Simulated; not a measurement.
## Electronic structure of SrCl$_{2}$ in real space

Input

```
crystal:
  lattice:
    - [2.62963389, 0.0, 0.0]
    - [-1.31481695, 2.27732976, 0.0]
    - [0.0, 0.0, 14.31590659]
  atoms:
    - { symbol: Sr, position: [0.0, 0.0, 0.0] }
    - { symbol: Cl, position: [0.33333333, 0.66666667, 0.08949298] }
    - { symbol: Cl, position: [0.33333333, 0.66666667, 0.91050702] }
kpoints:
  mp_grid: { grid: [9, 9, 2] }
hamiltonian:
  xc: pbesol
scf:
  occupations: { method: fermi_dirac, width: 0.03 }
relax:
  f_tol: 0.01
  cell: {}
  max_steps: 120
output:
  write_density: true
  write_potential: true
  elf: true
  volumetric_format: npy
```

Launched as:

```sh
dft run input.yaml --threads 2 --pin off --max-ram 2211MiB --backend cpu --events-out ev --progress --plain --runs-dir out
```

Below, planes, directions and counts refer to the conventional cell (a = 4.14 Å, b = 4.14 Å, c = 7.58 Å, α = 90.00°, β = 90.00°, γ = 120.00°).

The fields are those of the run's last geometry, not of the input's.

Space group P-6m2; a cell that goes back to a database of computed crystals (as listed there, or changed since), not necessarily the ambient phase; started from the MoS2-187 prototype, which need not be the ambient phase.

Method: DFT, PBEsol, plane waves, PAW.

In a PAW calculation such maps are meaningful between the atoms, not at the nuclei.

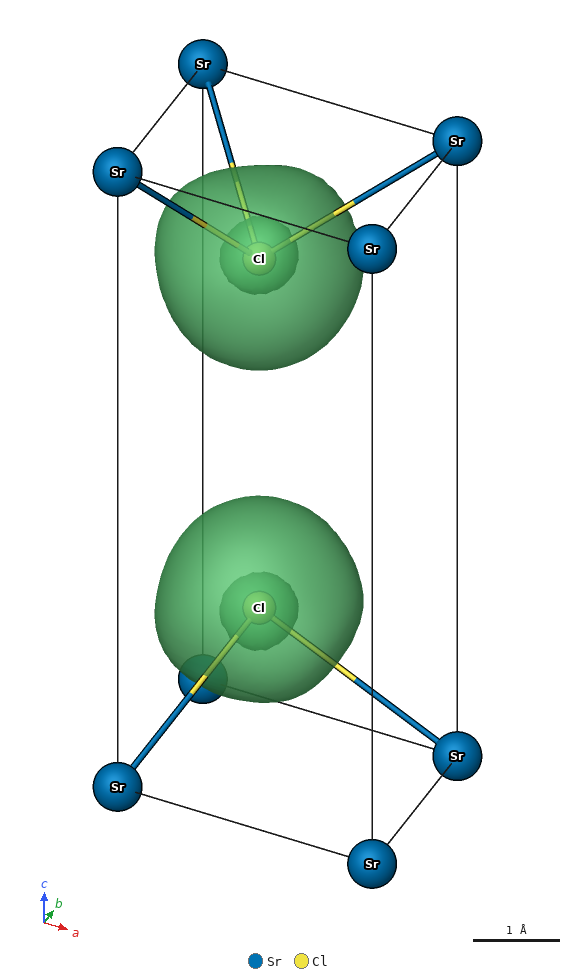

Figure 1. Isosurface of the electron localisation function at 0.75 (green), seen slightly off an axis. Only the valence region is drawn (cores and ρ < 0.01 e/Å³ removed). Sticks mark near contacts.

### Identify the bonds, lone pairs and shells in this picture.

The ELF exceeds this value in two regions wrapped around Cl (the valence shell of each), counted in one cell of 3 atoms. Regions shared between cells count once.


Sr–Cl (2.90 Å): the ELF peaks at about 0.85 in the valence shell of Cl, 0.8 Å from its nucleus, and drops to about 0.10 between the two atoms: a largely ionic contact.

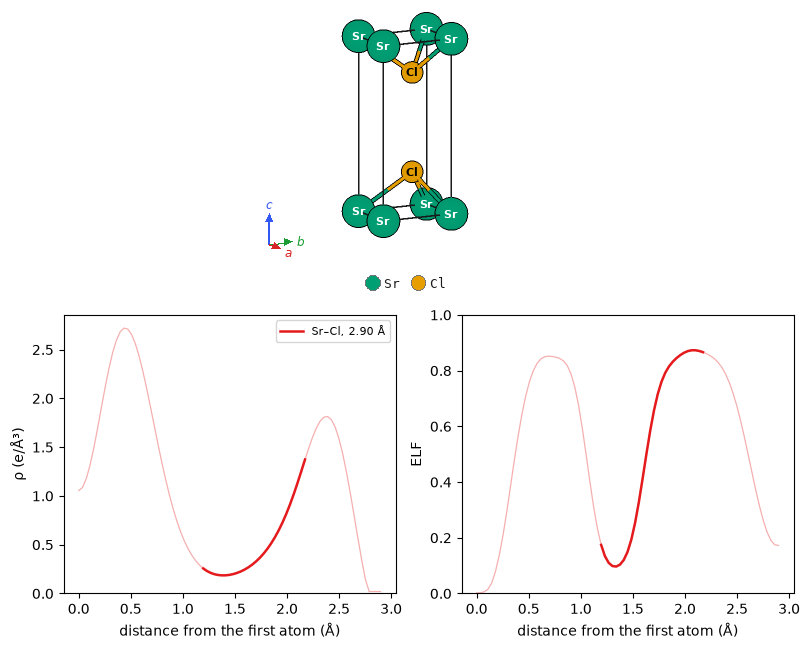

Figure 2. Valence pseudo-density and ELF along straight lines between neighbouring atoms. Thin, pale parts lie inside the atomic spheres. The structure is drawn too.

### What can be read from the curves?

Sr–Cl (2.90 Å): the density is about 0.19 e/Å³ at the midpoint; the ELF peaks at about 0.85 in the valence shell of Cl, 0.8 Å from its nucleus, and drops to about 0.10 between the two atoms: an ionic contact with no shared pair.

### Does the calculation make it a metal, or give it a gap?

It is gapped, with a Kohn–Sham gap of 4.7 eV on the k-point mesh, an upper bound to the gap of this method.

Time and hardware: the PBEsol relaxation behind this (3 atoms in its input) took 54 s (wall time) on 2 threads of Arm Neoverse V2, with a peak memory of 0.41 GiB. The host was shared, and the program was a development build.
